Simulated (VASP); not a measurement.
Molecular dynamics of AlGaAs₂ (part 1 of 4)

The run: molecular dynamics of AlGaAs₂ (R3m, 4 atoms in the cell). Method and program: Kohn-Sham DFT of a periodic cell, PBEsol, VASP PAW PBE potentials, recommended, no spin polarisation (VASP 6.6.1).

The structure was built on a prototype by a generator; it need not be a known phase. It belongs to a series of runs on one base structure; here: nve at 1300 K.

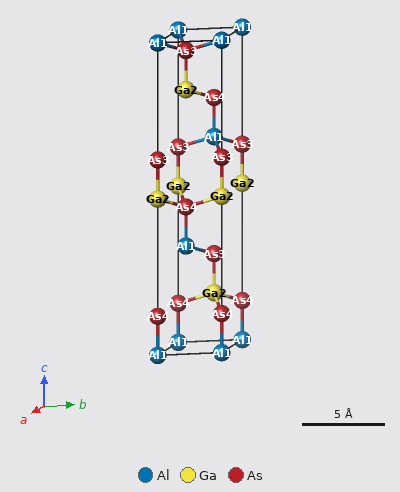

**Figure 1.** The starting structure (ball-and-stick view of the cell 3 times as large as that of the calculation, set on its symmetry axes, seen slightly off an axis; atoms are numbered from 1 in the order of the input). An atom can appear more than once, as a periodic image.

Summary:

```csv
quantity,value
outcome,finished
mean temperature over the second half,430 K
trajectory,"40 frames kept"
space group of the start (tolerance 0.01 Å),R3m (160)
electrons treated,26
potential energy (free energy of the electrons) (last step),−18.5998 eV
pressure (without the kinetic term) (last step),1.25 GPa
final volume (last step),91.31 Å³
largest force (length of the vector) (last step),1.524 eV/Å
hardware,"1 thread of AMD EPYC (Zen 5), 176 GiB of memory available, shared host"
wall time,30 min
peak memory,0.48 GiB
```

INCAR:
```
ALGO = Fast ; ANDERSEN_PROB = 0.0
EDIFF = 1E-5 ; ENCUT = 520
GGA = PS ; IBRION = 0
ISIF = 2 ; ISMEAR = -1
ISYM = 0 ; LASPH = True
LCHARG = True ; LREAL = False
LWAVE = False ; MDALGO = 1
NBANDS = 21 ; NELM = 100
NELMIN = 4 ; NSW = 40
POTIM = 3.0 ; PREC = Accurate
RANDOM_SEED = 9896 0 0 ; SIGMA = 0.112
TEBEG = 1300.0 ; TEEND = 1300.0
```

KPOINTS:
```
k-points
0
Gamma
  4 4 4
```

POSCAR:
```
AlGaAs2
1.0
    2.0066904829      1.1585632905      6.5457005996
   -2.0066904829      1.1585632905      6.5457005996
    0.0000000000     -2.3171265810      6.5457005996
Al Ga As
1 1 2
Direct
    1.0003262827      0.0003262827      0.0003262827
    0.4998281803      0.4998281803      0.4998281803
    0.3747295485      0.3747295485      0.3747295485
    0.8751159884      0.8751159884      0.8751159884
```

Command:
```bash
cat potpaw_PBE.64/Al/POTCAR potpaw_PBE.64/Ga_d/POTCAR potpaw_PBE.64/As/POTCAR > POTCAR
mpirun -np 1 vasp_std > vasp.out
```

OSZICAR:
```
N       E                     dE             d eps       ncg     rms          rms(c)
DAV:   1     0.150640652048E+03    0.15064E+03   -0.11160E+04  1547   0.135E+03
DAV:   2    -0.223301598262E+01   -0.15287E+03   -0.14513E+03  1688   0.341E+02
DAV:   3    -0.189905500898E+02   -0.16758E+02   -0.16534E+02  1853   0.890E+01
DAV:   4    -0.194738990148E+02   -0.48335E+00   -0.48259E+00  1841   0.159E+01
DAV:   5    -0.194855676815E+02   -0.11669E-01   -0.11667E-01  1874   0.232E+00    0.441E+00
RMM:   6    -0.190753606299E+02    0.41021E+00   -0.45845E-01  1666   0.438E+00    0.257E+00
RMM:   7    -0.189956142385E+02    0.79746E-01   -0.32719E-01  1608   0.233E+00    0.794E-01
RMM:   8    -0.189912489832E+02    0.43653E-02   -0.28803E-02  1751   0.146E+00    0.167E-01
RMM:   9    -0.189916164284E+02   -0.36745E-03   -0.63727E-03  1759   0.589E-01    0.695E-02
RMM:  10    -0.189918037027E+02   -0.18727E-03   -0.10964E-03  1937   0.236E-01    0.210E-02
RMM:  11    -0.189918292849E+02   -0.25582E-04   -0.17028E-04  1764   0.100E-01    0.967E-03
RMM:  12    -0.189918322404E+02   -0.29555E-05   -0.39702E-05  1289   0.510E-02
      1 T=  1300. E= -.18487716E+02 F= -.18991832E+02 E0= -.18990835E+02  EK= 0.50412E+00 SP= 0.00E+00 SK= 0.00E+00
       N       E                     dE             d eps       ncg     rms          rms(c)
DAV:   1    -0.189743562030E+02    0.17473E-01   -0.23455E+00  1840   0.873E+00    0.169E-01
RMM:   2    -0.189785081677E+02   -0.41520E-02   -0.43751E-02  1623   0.155E+00    0.695E-02
RMM:   3    -0.189797772015E+02   -0.12690E-02   -0.12774E-02  2073   0.797E-01    0.372E-02
RMM:   4    -0.189798672542E+02   -0.90053E-04   -0.11184E-03  2052   0.257E-01    0.228E-02
RMM:   5    -0.189798787038E+02   -0.11450E-04   -0.23105E-04  1915   0.118E-01    0.753E-03
RMM:   6    -0.189798819230E+02   -0.32192E-05   -0.43009E-05  1273   0.584E-02
      2 T=  1268. E= -.18488065E+02 F= -.18979882E+02 E0= -.18978804E+02  EK= 0.49182E+00 SP= 0.00E+00 SK= 0.00E+00
       N       E                     dE             d eps       ncg     rms          rms(c)
DAV:   1    -0.189430976791E+02    0.36781E-01   -0.44973E-02  2257   0.271E+00    0.313E-02
RMM:   2    -0.189434225569E+02   -0.32488E-03   -0.32838E-03  1512   0.388E-01    0.944E-03
RMM:   3    -0.189434935691E+02   -0.71012E-04   -0.57635E-04  1586   0.164E-01    0.500E-03
RMM:   4    -0.189435050016E+02   -0.11432E-04   -0.10695E-04  1378   0.826E-02    0.452E-03
RMM:   5    -0.189435061230E+02   -0.11214E-05   -0.12790E-05  1060   0.333E-02
      3 T=  1174. E= -.18488233E+02 F= -.18943506E+02 E0= -.18942202E+02  EK= 0.45527E+00 SP= 0.00E+00 SK= 0.00E+00
       N       E                     dE             d eps       ncg     rms          rms(c)
DAV:   1    -0.188838460261E+02    0.59659E-01   -0.50010E-02  2029   0.265E+00    0.272E-02
RMM:   2    -0.188842485141E+02   -0.40249E-03   -0.38848E-03  1514   0.419E-01    0.128E-02
RMM:   3    -0.188843285050E+02   -0.79991E-04   -0.65995E-04  1674   0.178E-01    0.102E-02
RMM:   4    -0.188843412017E+02   -0.12697E-04   -0.12373E-04  1469   0.879E-02    0.691E-03
RMM:   5    -0.188843420175E+02   -0.81578E-06   -0.15266E-05  1055   0.380E-02
      4 T=  1022. E= -.18487887E+02 F= -.18884342E+02 E0= -.18882704E+02  EK= 0.39646E+00 SP= 0.00E+00 SK= 0.00E+00
       N       E                     dE             d eps       ncg     rms          rms(c)
DAV:   1    -0.188073728258E+02    0.76968E-01   -0.30983E-02  2282   0.207E+00    0.173E-02
RMM:   2    -0.188075933876E+02   -0.22056E-03   -0.21612E-03  1520   0.317E-01    0.819E-03
RMM:   3    -0.188076385533E+02   -0.45166E-04   -0.39107E-04  1589   0.139E-01    0.718E-03
RMM:   4    -0.188076466782E+02   -0.81250E-05   -0.83362E-05  1363   0.758E-02
      5 T=   826. E= -.18487182E+02 F= -.18807647E+02 E0= -.18805597E+02  EK= 0.32046E+00 SP= 0.00E+00 SK= 0.00E+00
       N       E                     dE             d eps       ncg     rms          rms(c)
DAV:   1    -0.187220416347E+02    0.85597E-01   -0.23718E-02  2184   0.176E+00    0.128E-02
RMM:   2    -0.187221741459E+02   -0.13251E-03   -0.13038E-03  1514   0.244E-01    0.887E-03
RMM:   3    -0.187221993797E+02   -0.25234E-04   -0.22277E-04  1429   0.104E-01    0.872E-03
RMM:   4    -0.187222041349E+02   -0.47551E-05   -0.48651E-05  1240   0.561E-02
      6 T=   608. E= -.18486314E+02 F= -.18722204E+02 E0= -.18719695E+02  EK= 0.23589E+00 SP= 0.00E+00 SK= 0.00E+00
       N       E                     dE             d eps       ncg     rms          rms(c)
DAV:   1    -0.186393553936E+02    0.82844E-01   -0.17783E-02  2239   0.149E+00    0.151E-02
RMM:   2    -0.186394406357E+02   -0.85242E-04   -0.84902E-04  1521   0.196E-01    0.716E-03
RMM:   3    -0.186394567070E+02   -0.16071E-04   -0.15126E-04  1329   0.866E-02    0.395E-03
RMM:   4    -0.186394597703E+02   -0.30633E-05   -0.31995E-05  1168   0.465E-02
      7 T=   397. E= -.18485431E+02 F= -.18639460E+02 E0= -.18636494E+02  EK= 0.15403E+00 SP= 0.00E+00 SK= 0.00E+00
       N       E                     dE             d eps       ncg     rms          rms(c)
DAV:   1    -0.185716531137E+02    0.67804E-01   -0.12027E-02  2185   0.118E+00    0.740E-03
RMM:   2    -0.185717152510E+02   -0.62137E-04   -0.63921E-04  1518   0.173E-01    0.494E-03
RMM:   3    -0.185717279657E+02   -0.12715E-04   -0.11110E-04  1230   0.739E-02    0.327E-03
RMM:   4    -0.185717302700E+02   -0.23043E-05   -0.22863E-05  1132   0.401E-02
      8 T=   224. E= -.18484682E+02 F= -.18571730E+02 E0= -.18568376E+02  EK= 0.87048E-01 SP= 0.00E+00 SK= 0.00E+00
       N       E                     dE             d eps       ncg     rms          rms(c)
DAV:   1    -0.185297659264E+02    0.41962E-01   -0.68127E-03  2100   0.871E-01    0.805E-03
RMM:   2    -0.185298010741E+02   -0.35148E-04   -0.36496E-04  1511   0.132E-01    0.509E-03
RMM:   3    -0.185298080886E+02   -0.70145E-05   -0.63010E-05  1190   0.561E-02    0.327E-03
RMM:   4    -0.185298092241E+02   -0.11356E-05   -0.13195E-05   979   0.331E-02
      9 T=   118. E= -.18484238E+02 F= -.18529809E+02 E0= -.18526201E+02  EK= 0.45572E-01 SP= 0.00E+00 SK= 0.00E+00
       N       E                     dE             d eps       ncg     rms          rms(c)
DAV:   1    -0.185204581710E+02    0.93499E-02   -0.35637E-03  2274   0.622E-01    0.476E-03
RMM:   2    -0.185204760765E+02   -0.17905E-04   -0.18146E-04  1463   0.881E-02    0.250E-03
RMM:   3    -0.185204800268E+02   -0.39504E-05   -0.34717E-05  1151   0.398E-02    0.150E-03
RMM:   4    -0.185204806298E+02   -0.60299E-06   -0.64367E-06   910   0.233E-02
     10 T=    94. E= -.18484192E+02 F= -.18520481E+02 E0= -.18516802E+02  EK= 0.36289E-01 SP= 0.00E+00 SK= 0.00E+00
       N       E                     dE             d eps       ncg     rms          rms(c)
DAV:   1    -0.185447612210E+02   -0.24281E-01   -0.27233E-03  1986   0.586E-01    0.496E-03
RMM:   2    -0.185447730156E+02   -0.11795E-04   -0.11883E-04  1420   0.731E-02    0.225E-03
RMM:   3    -0.185447755755E+02   -0.25598E-05   -0.23576E-05  1127   0.348E-02    0.147E-03
RMM:   4    -0.185447759746E+02   -0.39910E-06   -0.45037E-06   893   0.203E-02
     11 T=   155. E= -.18484552E+02 F= -.18544776E+02 E0= -.18541219E+02  EK= 0.60224E-01 SP= 0.00E+00 SK= 0.00E+00
       N       E                     dE             d eps       ncg     rms          rms(c)
DAV:   1    -0.185976358248E+02   -0.52860E-01   -0.45614E-03  1939   0.784E-01    0.644E-03
RMM:   2    -0.185976516661E+02   -0.15841E-04   -0.15842E-04  1456   0.859E-02    0.200E-03
RMM:   3    -0.185976548913E+02   -0.32252E-05   -0.30107E-05  1145   0.411E-02    0.157E-03
RMM:   4    -0.185976555146E+02   -0.62326E-06   -0.61522E-06   901   0.232E-02
     12 T=   290. E= -.18485240E+02 F= -.18597656E+02 E0= -.18594383E+02  EK= 0.11242E+00 SP= 0.00E+00 SK= 0.00E+00
       N       E                     dE             d eps       ncg     rms          rms(c)
DAV:   1    -0.186692795121E+02   -0.71625E-01   -0.85364E-03  2177   0.108E+00    0.673E-03
RMM:   2    -0.186693099290E+02   -0.30417E-04   -0.30638E-04  1516   0.121E-01    0.401E-03
RMM:   3    -0.186693155985E+02   -0.56695E-05   -0.53959E-05  1144   0.527E-02    0.338E-03
RMM:   4    -0.186693167964E+02   -0.11980E-05   -0.11663E-05   936   0.303E-02
     13 T=   472. E= -.18486111E+02 F= -.18669317E+02 E0= -.18666436E+02  EK= 0.18321E+00 SP= 0.00E+00 SK= 0.00E+00
       N       E                     dE             d eps       ncg     rms          rms(c)
DAV:   1    -0.187475696153E+02   -0.78254E-01   -0.13537E-02  2209   0.136E+00    0.862E-03
RMM:   2    -0.187476188333E+02   -0.49218E-04   -0.49871E-04  1525   0.155E-01    0.544E-03
RMM:   3    -0.187476278780E+02   -0.90447E-05   -0.86513E-05  1162   0.671E-02    0.355E-03
RMM:   4    -0.187476299456E+02   -0.20676E-05   -0.19670E-05  1024   0.367E-02
     14 T=   672. E= -.18486970E+02 F= -.18747630E+02 E0= -.18745181E+02  EK= 0.26066E+00 SP= 0.00E+00 SK= 0.00E+00
       N       E                     dE             d eps       ncg     rms          rms(c)
DAV:   1    -0.188207668778E+02   -0.73139E-01   -0.18233E-02  2301   0.159E+00    0.942E-03
RMM:   2    -0.188208419585E+02   -0.75081E-04   -0.75885E-04  1519   0.180E-01    0.563E-03
RMM:   3    -0.188208557283E+02   -0.13770E-04   -0.12788E-04  1185   0.765E-02    0.230E-03
RMM:   4    -0.188208584415E+02   -0.27132E-05   -0.25713E-05  1092   0.405E-02
     15 T=   859. E= -.18487658E+02 F= -.18820858E+02 E0= -.18818825E+02  EK= 0.33320E+00 SP= 0.00E+00 SK= 0.00E+00
       N       E                     dE             d eps       ncg     rms          rms(c)
DAV:   1    -0.188797118332E+02   -0.58856E-01   -0.22017E-02  2290   0.175E+00    0.685E-03
RMM:   2    -0.188797811253E+02   -0.69292E-04   -0.69121E-04  1514   0.180E-01    0.607E-03
RMM:   3    -0.188797928601E+02   -0.11735E-04   -0.11285E-04  1162   0.756E-02    0.301E-03
RMM:   4    -0.188797952667E+02   -0.24066E-05   -0.23687E-05  1068   0.393E-02
     16 T=  1010. E= -.18488070E+02 F= -.18879795E+02 E0= -.18878116E+02  EK= 0.39173E+00 SP= 0.00E+00 SK= 0.00E+00
       N       E                     dE             d eps       ncg     rms          rms(c)
DAV:   1    -0.189188458692E+02   -0.39053E-01   -0.24608E-02  2250   0.185E+00    0.612E-03
RMM:   2    -0.189189051411E+02   -0.59272E-04   -0.57683E-04  1514   0.165E-01    0.502E-03
RMM:   3    -0.189189145734E+02   -0.94323E-05   -0.91793E-05  1167   0.690E-02    0.217E-03
RMM:   4    -0.189189164650E+02   -0.18916E-05   -0.18760E-05  1022   0.367E-02
     17 T=  1111. E= -.18488138E+02 F= -.18918916E+02 E0= -.18917496E+02  EK= 0.43078E+00 SP= 0.00E+00 SK= 0.00E+00
       N       E                     dE             d eps       ncg     rms          rms(c)
DAV:   1    -0.189364847817E+02   -0.17570E-01   -0.26135E-02  2091   0.190E+00    0.578E-03
RMM:   2    -0.189365340546E+02   -0.49273E-04   -0.45885E-04  1522   0.142E-01    0.387E-03
RMM:   3    -0.189365415549E+02   -0.75003E-05   -0.72431E-05  1225   0.638E-02    0.240E-03
RMM:   4    -0.189365430266E+02   -0.14717E-05   -0.14719E-05  1001   0.327E-02
     18 T=  1157. E= -.18487876E+02 F= -.18936543E+02 E0= -.18935251E+02  EK= 0.44867E+00 SP= 0.00E+00 SK= 0.00E+00
       N       E                     dE             d eps       ncg     rms          rms(c)
DAV:   1    -0.189341689018E+02    0.23727E-02   -0.27505E-02  2484   0.192E+00    0.544E-03
RMM:   2    -0.189342078043E+02   -0.38902E-04   -0.33499E-04  1499   0.120E-01    0.342E-03
RMM:   3    -0.189342122982E+02   -0.44939E-05   -0.42573E-05  1192   0.472E-02    0.338E-03
RMM:   4    -0.189342130244E+02   -0.72622E-06   -0.84758E-06   940   0.246E-02
     19 T=  1152. E= -.18487433E+02 F= -.18934213E+02 E0= -.18932901E+02  EK= 0.44678E+00 SP= 0.00E+00 SK= 0.00E+00
       N       E                     dE             d eps       ncg     rms          rms(c)
DAV:   1    -0.189156182238E+02    0.18594E-01   -0.28485E-02  2621   0.191E+00    0.769E-03
RMM:   2    -0.189156586618E+02   -0.40438E-04   -0.34382E-04  1473   0.117E-01    0.250E-03
RMM:   3    -0.189156633812E+02   -0.47193E-05   -0.42112E-05  1131   0.422E-02    0.262E-03
RMM:   4    -0.189156640039E+02   -0.62274E-06   -0.72304E-06   931   0.212E-02
     20 T=  1106. E= -.18486948E+02 F= -.18915664E+02 E0= -.18914185E+02  EK= 0.42872E+00 SP= 0.00E+00 SK= 0.00E+00
       N       E                     dE             d eps       ncg     rms          rms(c)
DAV:   1    -0.188856773666E+02    0.29986E-01   -0.28805E-02  2613   0.188E+00    0.100E-02
RMM:   2    -0.188857214826E+02   -0.44116E-04   -0.38158E-04  1483   0.124E-01    0.196E-03
RMM:   3    -0.188857266894E+02   -0.52068E-05   -0.44969E-05  1170   0.447E-02    0.139E-03
RMM:   4    -0.188857274894E+02   -0.79997E-06   -0.86865E-06   922   0.229E-02
     21 T=  1030. E= -.18486473E+02 F= -.18885727E+02 E0= -.18883953E+02  EK= 0.39925E+00 SP= 0.00E+00 SK= 0.00E+00
       N       E                     dE             d eps       ncg     rms          rms(c)
DAV:   1    -0.188492997176E+02    0.36427E-01   -0.28184E-02  2517   0.183E+00    0.566E-03
RMM:   2    -0.188493444177E+02   -0.44700E-04   -0.38749E-04  1482   0.129E-01    0.361E-03
RMM:   3    -0.188493504198E+02   -0.60022E-05   -0.56355E-05  1192   0.523E-02    0.323E-03
RMM:   4    -0.188493513585E+02   -0.93862E-06   -0.10501E-05   925   0.269E-02
     22 T=   937. E= -.18486025E+02 F= -.18849351E+02 E0= -.18847181E+02  EK= 0.36333E+00 SP= 0.00E+00 SK= 0.00E+00
       N       E                     dE             d eps       ncg     rms          rms(c)
DAV:   1    -0.188108112375E+02    0.38539E-01   -0.27224E-02  2371   0.176E+00    0.759E-03
RMM:   2    -0.188108582015E+02   -0.46964E-04   -0.42350E-04  1457   0.135E-01    0.328E-03
RMM:   3    -0.188108659874E+02   -0.77858E-05   -0.76033E-05  1206   0.599E-02    0.180E-03
RMM:   4    -0.188108671632E+02   -0.11758E-05   -0.12121E-05   927   0.289E-02
     23 T=   839. E= -.18485604E+02 F= -.18810867E+02 E0= -.18808228E+02  EK= 0.32526E+00 SP= 0.00E+00 SK= 0.00E+00
       N       E                     dE             d eps       ncg     rms          rms(c)
DAV:   1    -0.187734955939E+02    0.37370E-01   -0.25760E-02  2004   0.168E+00    0.482E-03
RMM:   2    -0.187735411514E+02   -0.45558E-04   -0.41645E-04  1437   0.137E-01    0.381E-03
RMM:   3    -0.187735500807E+02   -0.89293E-05   -0.86970E-05  1201   0.643E-02    0.241E-03
RMM:   4    -0.187735513255E+02   -0.12448E-05   -0.12870E-05   960   0.311E-02
     24 T=   743. E= -.18485235E+02 F= -.18773551E+02 E0= -.18770396E+02  EK= 0.28832E+00 SP= 0.00E+00 SK= 0.00E+00
       N       E                     dE             d eps       ncg     rms          rms(c)
DAV:   1    -0.187394099561E+02    0.34140E-01   -0.23981E-02  2119   0.159E+00    0.448E-03
RMM:   2    -0.187394513875E+02   -0.41431E-04   -0.38157E-04  1438   0.127E-01    0.449E-03
RMM:   3    -0.187394592401E+02   -0.78525E-05   -0.75715E-05  1197   0.587E-02    0.325E-03
RMM:   4    -0.187394602751E+02   -0.10350E-05   -0.11361E-05   927   0.292E-02
     25 T=   656. E= -.18484954E+02 F= -.18739460E+02 E0= -.18735764E+02  EK= 0.25451E+00 SP= 0.00E+00 SK= 0.00E+00
       N       E                     dE             d eps       ncg     rms          rms(c)
DAV:   1    -0.187094716363E+02    0.29988E-01   -0.22029E-02  2044   0.148E+00    0.676E-03
RMM:   2    -0.187095107228E+02   -0.39086E-04   -0.37835E-04  1430   0.121E-01    0.351E-03
RMM:   3    -0.187095183336E+02   -0.76108E-05   -0.72821E-05  1185   0.577E-02    0.174E-03
RMM:   4    -0.187095194267E+02   -0.10931E-05   -0.10865E-05   928   0.293E-02
     26 T=   580. E= -.18484778E+02 F= -.18709519E+02 E0= -.18705282E+02  EK= 0.22474E+00 SP= 0.00E+00 SK= 0.00E+00
       N       E                     dE             d eps       ncg     rms          rms(c)
DAV:   1    -0.186837037259E+02    0.25815E-01   -0.20010E-02  1992   0.137E+00    0.510E-03
RMM:   2    -0.186837354701E+02   -0.31744E-04   -0.31088E-04  1487   0.120E-01    0.425E-03
RMM:   3    -0.186837411379E+02   -0.56678E-05   -0.57439E-05  1173   0.556E-02    0.330E-03
RMM:   4    -0.186837422107E+02   -0.10729E-05   -0.11135E-05   940   0.302E-02
     27 T=   513. E= -.18484686E+02 F= -.18683742E+02 E0= -.18678982E+02  EK= 0.19906E+00 SP= 0.00E+00 SK= 0.00E+00
       N       E                     dE             d eps       ncg     rms          rms(c)
DAV:   1    -0.186614860130E+02    0.22255E-01   -0.17942E-02  1981   0.126E+00    0.404E-03
RMM:   2    -0.186615105915E+02   -0.24578E-04   -0.23907E-04  1478   0.105E-01    0.669E-03
RMM:   3    -0.186615147464E+02   -0.41549E-05   -0.40649E-05  1186   0.468E-02    0.721E-03
RMM:   4    -0.186615154655E+02   -0.71908E-06   -0.73456E-06   909   0.256E-02
     28 T=   456. E= -.18484657E+02 F= -.18661515E+02 E0= -.18656267E+02  EK= 0.17686E+00 SP= 0.00E+00 SK= 0.00E+00
       N       E                     dE             d eps       ncg     rms          rms(c)
DAV:   1    -0.186418602803E+02    0.19654E-01   -0.15892E-02  2101   0.114E+00    0.763E-03
RMM:   2    -0.186418803485E+02   -0.20068E-04   -0.19759E-04  1436   0.951E-02    0.923E-03
RMM:   3    -0.186418844955E+02   -0.41470E-05   -0.34430E-05  1155   0.416E-02    0.111E-02
RMM:   4    -0.186418840438E+02    0.45165E-06   -0.10815E-05   893   0.334E-02
     29 T=   405. E= -.18484667E+02 F= -.18641884E+02 E0= -.18636197E+02  EK= 0.15722E+00 SP= 0.00E+00 SK= 0.00E+00
       N       E                     dE             d eps       ncg     rms          rms(c)
DAV:   1    -0.186238147991E+02    0.18070E-01   -0.13813E-02  2230   0.102E+00    0.220E-02
RMM:   2    -0.186238161393E+02   -0.13402E-05   -0.22275E-04  1493   0.115E-01    0.610E-03
RMM:   3    -0.186238197524E+02   -0.36131E-05   -0.40280E-05  1206   0.483E-02    0.242E-03
```
